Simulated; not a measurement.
# NaF (001) on W(100): work function and capacitance, part 2 of 6

How does NaF (001) on W(100) act as a gate dielectric or work-function layer?

Plane-wave DFT, PBE-D3(BJ), built-in PAW.

So far, work function, upper face (eV): step 2 (the bare metal) 4.08.

**3. Film on the metal, relaxed, 7 atoms, units 1**

System of this step: 1 unit of NaF (001) on W(100). The cell holds 7 atoms: 5 W, 1 Na and 1 F. Its edges and angles: a = 3.274 Å, b = 3.274 Å, c = 26.443 Å, α = 90.0°, β = 90.0°, γ = 90.0°. Regions: metal, 5 atoms (5 W); film, 2 atoms (1 Na and 1 F). Vacuum lies along c.

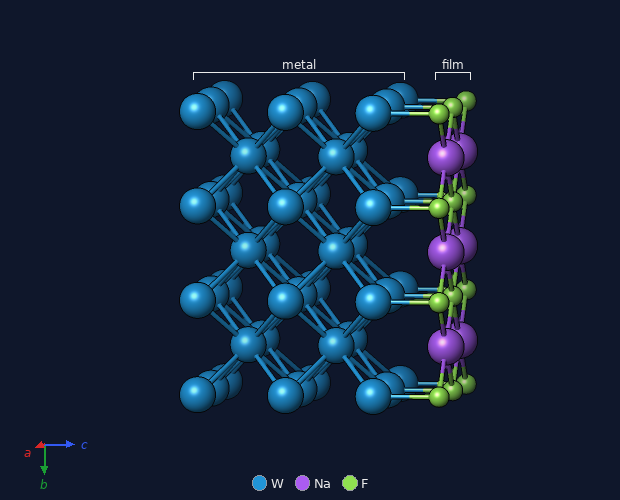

The cell of this step (tungsten blue, sodium purple, fluorine green). 2×3×1 cells are drawn. Some periodic images of atoms are drawn too.

The structure is relaxed first, because levels and dipoles at a surface follow the positions of the outer atoms.

File input.yaml:

```yaml
crystal:
  lattice:
    - [3.2739044, 0.0, 0.0]
    - [0.0, 3.2739044, 0.0]
    - [0.0, 0.0, 26.4429729373]
  atoms:
    - { symbol: W, position: [0.0, 0.0, 0.3403550736] }
    - { symbol: W, position: [0.5, 0.5, 0.3984373565] }
    - { symbol: W, position: [0.0, 0.0, 0.4565196393] }
    - { symbol: W, position: [0.5, 0.5, 0.5146019222] }
    - { symbol: W, position: [0.0, 0.0, 0.5726842051] }
    - { symbol: Na, position: [0.5, 0.5, 0.6596449264] }
    - { symbol: F, position: [0.0, 0.0, 0.6596449264] }
kpoints:
  mp_grid: { grid: [10, 10, 1] }
hamiltonian:
  xc: pbe
  dispersion: d3bj
scf:
  occupations: { method: fermi_dirac, width: 0.1 }
  convergence: { dr2_threshold: 1.0e-09 }
efield:
  axis: 3
  dipole_correction: true
  ramp_position: 0.97
  ramp_width: 0.06
relax:
  f_tol: 0.005
  max_steps: 90
  constraints: [{ sites: [0, 1] }]
output:
  write_potential: true
  write_density: true
  volumetric_format: npy
```

Launch:

```console
$ dft run input.yaml --threads 4 --pin off --max-ram 12288MiB --backend cpu --events-out ev --progress --plain --runs-dir out
```

Numbers of over 12 decimals in the logs are rounded to 6 here.

Output:

```text
[...]
Crystal: 7 atoms, lattice volume = 283.428 Å³
Basis set: ecut = 420 eV, 5617 PW (Γ), exchange–correlation on 48×48×360 points (8 copies of the dense FFT grid, shifted against one another)
Bands: 52, of which v1, the nominal top of the filled ones, is band 43 counted from 1 (42 counted from 0)
Symmetry: 8 space group operations
[...]
k-points: 21 of 100
[...]
SCF iter   1: F=—  HF=-54218.814533 eV  |F-HF|=—  |Δ(HF+E_count)|=         —  Δρ=1.00e-2  dr2=5.28e0  ethr=1.77e-3  p=0.210 e·Å  D=1.34e-1 V/Å  ΔV_dip=-3.54 eV  dr2_dipole=1.96e0  V_vac-E_F(+/−)=0.94/4.48 eV  ⟨swp⟩=8.4  Hψ=4783  notcnv=0
[...]
SCF iter  12: F=-54218.689442 eV  HF=-54218.689442 eV  |F-HF|=7.64e-10  |Δ(HF+E_count)|=   3.22e-9  Δρ=3.65e-7  dr2=8.34e-10  ethr=1.16e-12  p=0.141 e·Å  D=9.01e-2 V/Å  ΔV_dip=-2.38 eV  dr2_dipole=1.52e-10  V_vac-E_F(+/−)=1.75/4.13 eV  ⟨swp⟩=10.5  Hψ=7232  notcnv=0
[...]
SCF 1 converged in 12 iterations: F = -54218.689442 eV  dr2 = 8.34e-10
[...]
relax step   1: F+E_penalty+E_count = -54218.68944157 eV  Δ(F+E_penalty+E_count) = +0.000e0 eV  max|allowed force component| = 2.082e0 eV/Å  Δτ_max = 0.0000 Å  (12 SCF iters, accepted)
[...]
SCF iter   1: F=—  HF=-54218.844425 eV  |F-HF|=—  |Δ(HF+E_count)|=         —  Δρ=1.30e-2  dr2=4.37e0  ethr=3.10e-3  p=0.141 e·Å  D=9.01e-2 V/Å  ΔV_dip=-2.38 eV  dr2_dipole=1.25e0  V_vac-E_F(+/−)=1.78/4.17 eV  ⟨swp⟩=5.7  Hψ=3025  notcnv=0
[...]
SCF iter  11: F=-54218.738254 eV  HF=-54218.738254 eV  |F-HF|=1.24e-10  |Δ(HF+E_count)|=  3.93e-10  Δρ=1.75e-7  dr2=2.57e-10  ethr=1.16e-12  p=0.144 e·Å  D=9.19e-2 V/Å  ΔV_dip=-2.43 eV  dr2_dipole=5.36e-11  V_vac-E_F(+/−)=1.72/4.15 eV  ⟨swp⟩=9.6  Hψ=6594  notcnv=0
[...]
SCF 2 converged in 11 iterations: F = -54218.738254 eV  dr2 = 2.57e-10
relax step   2: F+E_penalty+E_count = -54218.73825416 eV  Δ(F+E_penalty+E_count) = -4.881e-2 eV  max|allowed force component| = 1.963e0 eV/Å  Δτ_max = 0.1949 Å  (11 SCF iters, accepted)
[...]
SCF iter  13: F=-54218.897188 eV  HF=-54218.897188 eV  |F-HF|=9.46e-11  |Δ(HF+E_count)|=  5.09e-10  Δρ=1.49e-7  dr2=1.67e-10  ethr=1.16e-12  p=0.148 e·Å  D=9.43e-2 V/Å  ΔV_dip=-2.49 eV  dr2_dipole=3.76e-12  V_vac-E_F(+/−)=1.65/4.15 eV  ⟨swp⟩=9.3  Hψ=6550  notcnv=0
[...]
SCF 3 converged in 13 iterations: F = -54218.897188 eV  dr2 = 1.67e-10
relax step   3: F+E_penalty+E_count = -54218.89718799 eV  Δ(F+E_penalty+E_count) = -1.589e-1 eV  max|allowed force component| = 2.286e-1 eV/Å  Δτ_max = 0.1950 Å  (13 SCF iters, accepted)
[...]
relax step   4: F+E_penalty+E_count = -54218.90362789 eV  Δ(F+E_penalty+E_count) = -6.440e-3 eV  max|allowed force component| = 8.803e-2 eV/Å  Δτ_max = 0.0598 Å  (11 SCF iters, accepted)
[...]
relax step   5: F+E_penalty+E_count = -54218.90410812 eV  Δ(F+E_penalty+E_count) = -4.802e-4 eV  max|allowed force component| = 1.258e-2 eV/Å  Δτ_max = 0.0115 Å  (9 SCF iters, accepted)
SCF iter   1: F=—  HF=-54218.904181 eV  |F-HF|=—  |Δ(HF+E_count)|=         —  Δρ=9.56e-5  dr2=3.08e-4  ethr=9.95e-7  p=0.151 e·Å  D=9.66e-2 V/Å  ΔV_dip=-2.55 eV  dr2_dipole=1.59e-4  V_vac-E_F(+/−)=1.60/4.15 eV  ⟨swp⟩=2.0  Hψ=1847  notcnv=0
[...]
SCF iter   7: F=-54218.904138 eV  HF=-54218.904138 eV  |F-HF|=5.68e-10  |Δ(HF+E_count)|=   3.90e-9  Δρ=4.31e-7  dr2=6.19e-10  ethr=1.16e-12  p=0.152 e·Å  D=9.68e-2 V/Å  ΔV_dip=-2.56 eV  dr2_dipole=2.05e-10  V_vac-E_F(+/−)=1.59/4.15 eV  ⟨swp⟩=8.5  Hψ=7699  notcnv=0
[...]
SCF 6 converged in 7 iterations: F = -54218.904138 eV  dr2 = 6.19e-10
relax step   6: F+E_penalty+E_count = -54218.90413815 eV  Δ(F+E_penalty+E_count) = -3.002e-5 eV  max|allowed force component| = 1.788e-3 eV/Å  Δτ_max = 0.0036 Å  (7 SCF iters, accepted)
NSCF: frozen V_eff on 21 k-points
[...]
SCF converged after 7 iterations
Free energy (F): -54218.904138 eV
[...]
Internal energy: -54218.690183 eV  (E = F + TS)
E sigma→0 (E₀):  -54218.797160 eV
Entropy (-TS):   -0.213955 eV (-30.565 meV/atom)
Fermi energy:    5.117440 eV
Dipole field:    D = 0.096838 V/Å  (p = 0.151680 e·Å, saw-weighted, corrected)
Work function:   Φ+ = 1.5881 eV   Φ− = 4.1488 eV
[...]
--- Forces (eV/Å), atoms counted from 1 ---
  atom   1  W     -0.00000000     0.00000000     1.83391625
  atom   2  W     -0.00000000     0.00000000    -1.83568458
  atom   3  W     -0.00000000     0.00000000     0.00073829
  atom   4  W      0.00000000     0.00000000     0.00178834
  atom   5  W      0.00000000     0.00000000    -0.00078612
  atom   6  Na     0.00000000     0.00000000     0.00046551
  atom   7  F      0.00000000     0.00000000    -0.00045500
  max |Σ_I F_I| component: 1.73e-5 eV/Å
--- Band table (eV; the first three rows and the last of 21) ---
  k-point 0: bands = [... 39 lower, 4.4519, 4.4519, 4.7245, 4.8918, 5.0412, 5.0412, 5.1624, 5.4711, ... 5 higher]
  k-point 1: bands = [... 39 lower, 4.3432, 4.5625, 4.8028, 4.8459, 5.1150, 5.3615, 5.4623, 5.8630, ... 5 higher]
  k-point 2: bands = [... 39 lower, 3.9041, 4.3121, 4.5572, 4.8878, 5.4980, 5.7181, 5.8361, 6.0068, ... 5 higher]
  k-point 20: bands = [... 39 lower, 3.9043, 3.9043, 6.3527, 6.3527, 6.4808, 6.9728, 6.9885, 7.0339, ... 5 higher]
--- Relaxed structure (6 steps of the walk, 6 accepted, 0 SCFs on fresh bases) ---
  F+E_penalty+E_count = -54218.90413815 eV   max|allowed force component| = 1.788e-3 eV/Å
  atoms:
    - { symbol: W, position: [0.0, 0.0, 0.340355] }
    - { symbol: W, position: [0.5, 0.5, 0.398437] }
    - { symbol: W, position: [0, 0.0, 0.455315] }
    - { symbol: W, position: [0.5, 0.5, 0.516578] }
    - { symbol: W, position: [0, 0.0, 0.567164] }
    - { symbol: Na, position: [0.5, 0.5, 0.651704] }
    - { symbol: F, position: [0, 0.0, 0.654641] }
```

The job ended after 49 s (4 threads of Arm Neoverse V1, shared host; peak memory 0.72 GiB).

Relaxation path:

```csv
step,energy less that of the first step (eV),largest force component (eV/Å)
1,0.0000,2.0818
2,-0.0488,1.9627
3,-0.2077,0.2286
4,-0.2142,0.0880
5,-0.2147,0.0126
6,-0.2147,0.0018
```

Forces are held to the 8 operations that the run works with; a distortion that breaks them can't arise in this run.

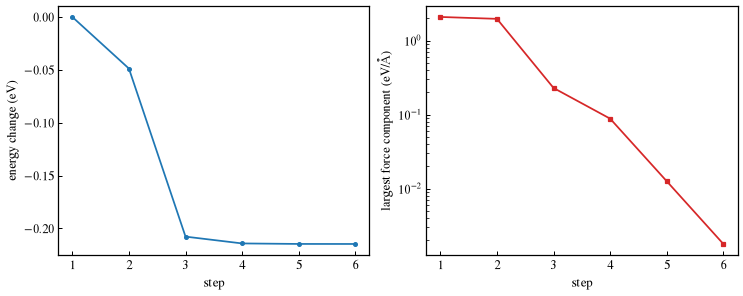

Energy and largest force along the relaxation.

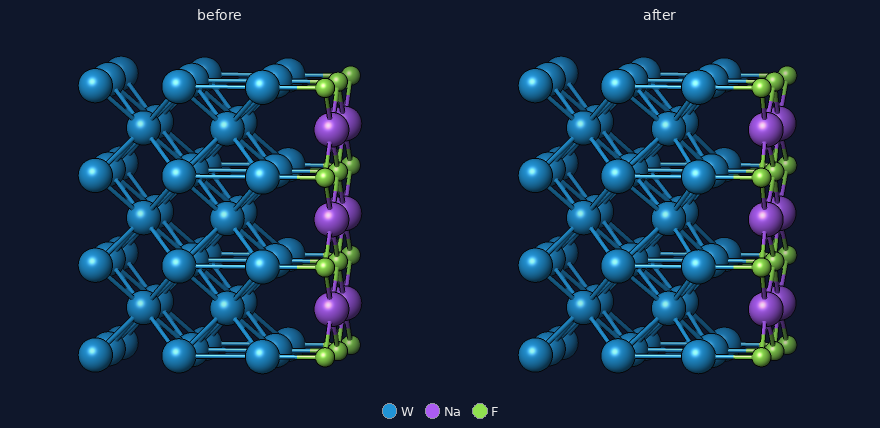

The structure before and after the relaxation, drawn at the same scale.

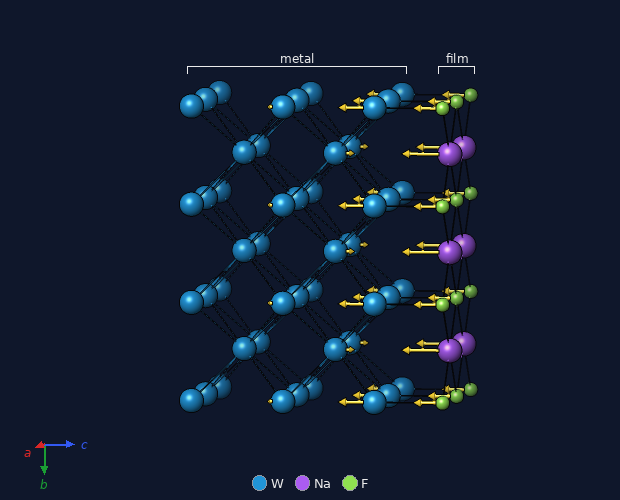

Displacements in the relaxation, exaggerated; the longest in the cell stands for 0.21 Å. 2×3×1 cells are drawn. Some periodic images of atoms are drawn too.

The atoms that moved most (Å):

```csv
atom,dx,dy,dz,length
Na6,0.000,0.000,-0.210,0.210
W5,0.000,0.000,-0.146,0.146
F7,0.000,0.000,-0.132,0.132
W4,0.000,0.000,0.052,0.052
W3,0.000,0.000,-0.032,0.032
```

Numbers from this step:

* energy at zero smearing: -54218.7972 eV
* work function, upper face: 1.588 eV
* work function, lower face: 4.149 eV
* dipole along the normal: 0.1517 e·Å
* step between the vacuum levels: -2.561 eV

Running mean over 1.536 and then 2.315 Å of the planar mean; the ramp of the sawtooth is left out. Electron's electrostatic potential energy less the Fermi level against z:

```csv
z (Å),electron's electrostatic potential energy less the Fermi level (eV)
4,4.15
6,3.94
8,-2.90
10,-11.6
12,-11.8
14,-12.4
16,-6.68
18,-3.12
20,1.44
22,1.57
```

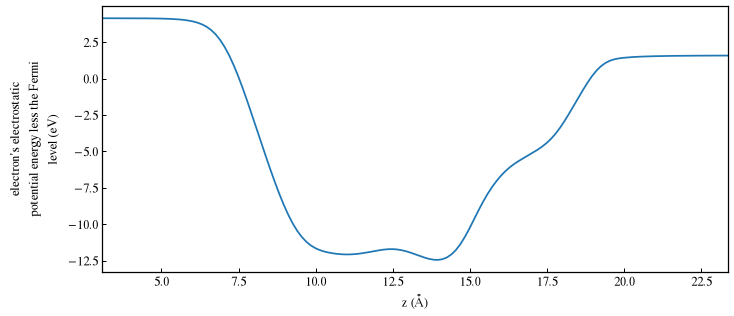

Electron's electrostatic potential energy less the Fermi level against z.

The relaxation took 6 steps and lowered the energy by 0.21 eV; the largest force on the free atoms ends at 0.0018 eV/Å.

The work function is now 1.59 eV, -2.49 eV from the bare metal.

**4. Single point, 7 atoms, units 1, field 0.1 V/Å**

A sawtooth potential applies the field, turning back in the middle of the vacuum. With the dipole correction the typed value is the field outside the slab. The induced dipole is small, so the SCF threshold is tight.

File input.yaml:

```yaml
crystal:
  lattice:
    - [3.2739044, 0.0, 0.0]
    - [0.0, 3.2739044, 0.0]
    - [0.0, 0.0, 26.4429729373]
  atoms:
    - { symbol: W, position: [0.0, 0.0, 0.3403550736] }
    - { symbol: W, position: [0.5, 0.5, 0.3984373565] }
    - { symbol: W, position: [0.0, 0.0, 0.4553153252] }
    - { symbol: W, position: [0.5, 0.5, 0.5165778652] }
    - { symbol: W, position: [0.0, 0.0, 0.5671640561] }
    - { symbol: Na, position: [0.5, 0.5, 0.6517044816] }
    - { symbol: F, position: [0.0, 0.0, 0.6546413415] }
kpoints:
  mp_grid: { grid: [10, 10, 1] }
hamiltonian:
  xc: pbe
  dispersion: d3bj
scf:
  occupations: { method: fermi_dirac, width: 0.1 }
  convergence: { dr2_threshold: 1.0e-10 }
efield:
  axis: 3
  dipole_correction: true
  ramp_position: 0.97
  ramp_width: 0.06
  amplitude: 0.1
output:
  write_potential: true
  write_density: true
  volumetric_format: npy
```

Output:

```text
[...]
Crystal: 7 atoms, lattice volume = 283.428 Å³
Basis set: ecut = 420 eV, 5617 PW (Γ)
Bands: 52, of which v1, the nominal top of the filled ones, is band 43 counted from 1 (42 counted from 0)
Symmetry: 8 space group operations
[...]
k-points: 21 of 100
[...]
SCF iter   1: F=—  HF=-54222.867552 eV  |F-HF|=—  |Δ(HF+E_count)|=         —  Δρ=5.21e-2  dr2=4.98e1  ethr=3.10e-3  p=0.067 e·Å  D=4.28e-2 V/Å  ΔV_dip=-1.13 eV  dr2_dipole=1.00e1  V_vac-E_F(+/−)=7.45/6.16 eV  ⟨swp⟩=8.9  Hψ=5092  notcnv=0
[...]
SCF iter  18: F=-54218.923310 eV  HF=-54218.923310 eV  |F-HF|=1.46e-11  |Δ(HF+E_count)|=  1.46e-10  Δρ=2.89e-8  dr2=1.40e-11  ethr=1.00e-12  p=0.229 e·Å  D=1.46e-1 V/Å  ΔV_dip=-3.86 eV  dr2_dipole=4.27e-12  V_vac-E_F(+/−)=2.10/3.54 eV  ⟨swp⟩=11.6  Hψ=3438  notcnv=0
[...]
SCF 1 converged in 18 iterations: F = -54218.923310 eV  dr2 = 1.40e-11
[...]
SCF converged after 18 iterations
Free energy (F): -54218.923310 eV
[...]
Internal energy: -54218.710571 eV  (E = F + TS)
E sigma→0 (E₀):  -54218.816941 eV
Entropy (-TS):   -0.212739 eV (-30.391 meV/atom)
Fermi energy:    5.124385 eV
Dipole field:    D = 0.145977 V/Å  (p = 0.228646 e·Å, saw-weighted, corrected)
Work function:   not extracted (applied field tilts the vacuum); planar V_es + V_field profile in the machine report
[...]
--- Band table (eV; the first three rows and the last of 21) ---
  k-point 0: bands = [... 39 lower, 4.4592, 4.4592, 4.7317, 4.8781, 5.0483, 5.0483, 5.2200, 5.4784, ... 5 higher]
  k-point 1: bands = [... 39 lower, 4.3505, 4.5657, 4.8100, 4.8481, 5.1231, 5.4053, 5.4696, 5.8717, ... 5 higher]
  k-point 2: bands = [... 39 lower, 3.9114, 4.3159, 4.5644, 4.8943, 5.5002, 5.7254, 5.8865, 6.0140, ... 5 higher]
  k-point 20: bands = [... 39 lower, 3.9112, 3.9112, 6.3584, 6.3584, 6.4870, 6.9800, 6.9944, 7.0395, ... 5 higher]
```

Wall time 17 s (4 threads); peak memory 0.76 GiB.

This step gave:

```yaml
energy_at_zero_smearing: -54218.8169 eV
dipole_along_the_normal: 0.2286 e·Å
```

The dipole is 0.229 e·Å.

**5. Single point, 7 atoms, units 1, field -0.1 V/Å**

Changes to input.yaml since step 4:

```diff
@@ -26,3 +26,3 @@
   ramp_width: 0.06
-  amplitude: 0.1
+  amplitude: -0.1
 output:
```

Output:

```text
[...]
Crystal: 7 atoms, lattice volume = 283.428 Å³
Basis set: ecut = 420 eV, 5617 PW (Γ)
Bands: 52, of which v1, the nominal top of the filled ones, is band 43 counted from 1 (42 counted from 0)
Symmetry: 8 space group operations
[...]
k-points: 21 of 100
[...]
SCF iter   1: F=—  HF=-54222.890269 eV  |F-HF|=—  |Δ(HF+E_count)|=         —  Δρ=5.21e-2  dr2=4.99e1  ethr=3.10e-3  p=-0.067 e·Å  D=-4.28e-2 V/Å  ΔV_dip=1.13 eV  dr2_dipole=9.79e0  V_vac-E_F(+/−)=6.15/7.45 eV  ⟨swp⟩=9.0  Hψ=5067  notcnv=0
[...]
SCF iter  20: F=-54218.893290 eV  HF=-54218.893290 eV  |F-HF|=2.91e-11  |Δ(HF+E_count)|=  1.46e-11  Δρ=1.20e-7  dr2=7.19e-11  ethr=1.00e-12  p=0.068 e·Å  D=4.35e-2 V/Å  ΔV_dip=-1.15 eV  dr2_dipole=2.31e-11  V_vac-E_F(+/−)=1.12/4.71 eV  ⟨swp⟩=10.8  Hψ=4982  notcnv=0
WARN: efield: at this solve's end the planar-averaged density reaches 1.15e-5 e/Å³ inside the ramp window [0.9322, 0.0678] (bound 1e-5 e/Å³); the window's nearer edge stands 7.21 Å from this solve's nearest atom along the axis. Its free energy, forces, stress, dipole, levels and responses can be off, and this figure does not tell by how much. A short vacuum, a low `basis.ecutwfc` or `basis.ecutrho_ratio` and negative occupations (`scf.occupations.method`) can put density there. See the manual's quickstart, § The vacuum guard
[...]
SCF 1 converged in 20 iterations: F = -54218.893290 eV  dr2 = 7.19e-11
[...]
SCF converged after 20 iterations
Free energy (F): -54218.893290 eV
[...]
Internal energy: -54218.678101 eV  (E = F + TS)
E sigma→0 (E₀):  -54218.785695 eV
Entropy (-TS):   -0.215188 eV (-30.741 meV/atom)
Fermi energy:    5.080914 eV
Dipole field:    D = 0.043523 V/Å  (p = 0.068171 e·Å, saw-weighted, corrected)
Work function:   not extracted (applied field tilts the vacuum); planar V_es + V_field profile in the machine report
[...]
Vacuum region:   at the solve's end the planar-averaged density reaches 1.15e-5 e/Å³ inside the ramp window [0.9322, 0.0678] (bound 1e-5 e/Å³)
[...]
--- Band table (eV; the first three rows and the last of 21) ---
  k-point 0: bands = [... 39 lower, 4.4149, 4.4149, 4.6875, 4.8755, 5.0045, 5.0045, 5.0798, 5.4341, ... 5 higher]
  k-point 1: bands = [... 39 lower, 4.3062, 4.5293, 4.7661, 4.8141, 5.0764, 5.2912, 5.4254, 5.8193, ... 5 higher]
  k-point 2: bands = [... 39 lower, 3.8672, 4.2789, 4.5204, 4.8524, 5.4659, 5.6811, 5.7520, 5.9699, ... 5 higher]
  k-point 20: bands = [... 39 lower, 3.8679, 3.8679, 6.3182, 6.3182, 6.4451, 6.9360, 6.9534, 6.9990, ... 5 higher]
```

Elapsed: 20 s, on 4 threads; peak memory 0.76 GiB.

Numbers from this step:

```yaml
energy_at_zero_smearing: -54218.7857 eV
dipole_along_the_normal: 0.06817 e·Å
```

The dipole is 0.0682 e·Å.

[end of part 2 of 6]

[Logs are printed without paths, hosts, clocks, repeated set-up lines and the standing remarks that a program may print on its own settings, such as how far it seeks lower states.]

[Hosts, paths, dates, database ids (printed as entryN), source tags and the programs' standing remarks are cut or masked in the printed files.]

[Maps of the electrostatic potential energy from the program leave out the sawtooth potential of an applied field or a dipole correction, so their vacuum need not be flat; planar profiles and work functions include it.]
